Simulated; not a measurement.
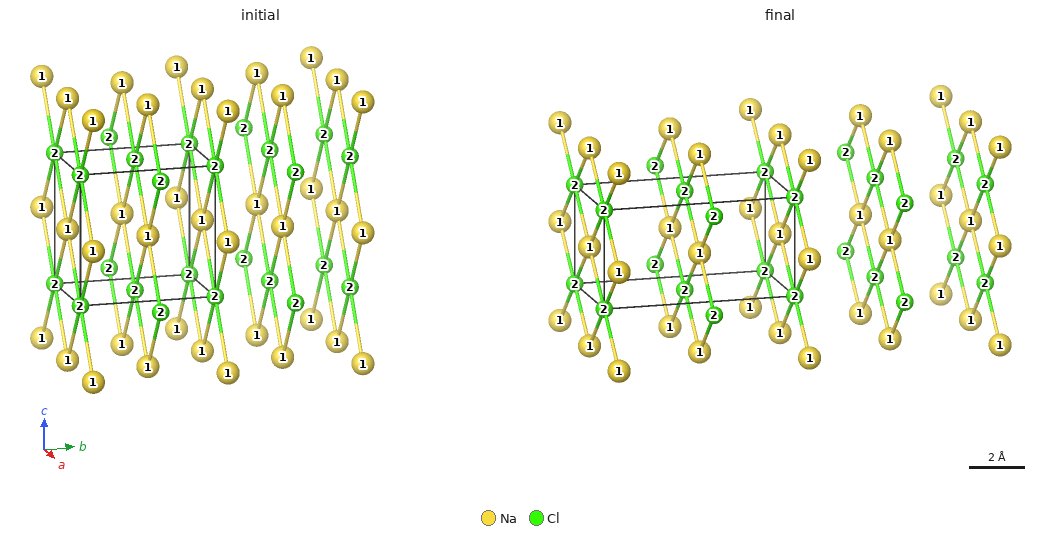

The structure of a crystal of NaCl (a generated structure, set up in Cmmm) before (left) and after (right) a relaxation, at one scale.

Style: ball-and-stick. Shown: the conventional cell (2 times the calculation's cell), repeated 1 × 2 × 1 with one cell outlined, slightly off an axis. Lengths and directions refer to the drawn axes.

The calculation used DFT PBE, scalar-relativistic, plane waves, PAW. Settings: plane-wave cutoff 420 eV; k-point mesh 20 × 20 × 12; occupations gaussian; smearing width 0.1 eV; no spin polarisation; cell and atoms relaxed; force threshold 0.01 eV/Å; at most 80 steps.

### Describe what moved and what it gained.

No atom moves by more than 0.005 Å relative to the cell. The drawn cell changes as follows: a 3.473 → 3.987 Å (+14.8 %), b 5.149 → 7.278 Å (+41.3 %), c 4.959 → 3.746 Å (−24.5 %); the volume changes by +22.6 %. Some distances before and after: Na1–Na1 3.105 → 4.149 Å, Na1–Cl2 3.027 → 2.735 Å. Among the angles between lasting bonds that change: Cl2–Na1–Cl2 70.0° → 93.6°, Cl2–Na1–Cl2 110.0° → 86.4°, Na1–Cl2–Na1 110.0° → 86.4°. The space group stays Cmmm (No. 65). Over 18 accepted moves (21 points after the start) the energy falls by 1.586 eV per cell of the calculation. All forces vanish by symmetry, so only the cell relaxes. The pressure goes from 2.51 to 0.00 GPa. At 3 points the geometry stayed and the basis and grid were re-selected for the new cell (energy shift of 18.0 meV per cell of the calculation at most each time).

Cost: the PBE cell relaxation behind this (2 atoms in its input) took 8.5 min (wall time) on one thread of Arm Neoverse V1, with a peak memory of 0.69 GiB. Launch command: `dft run input.yaml --threads 1 --pin off --max-ram 2048MiB --backend cpu --events-out ev --progress --plain --runs-dir out`. The host was shared, so the time is rough. The program was a development build.
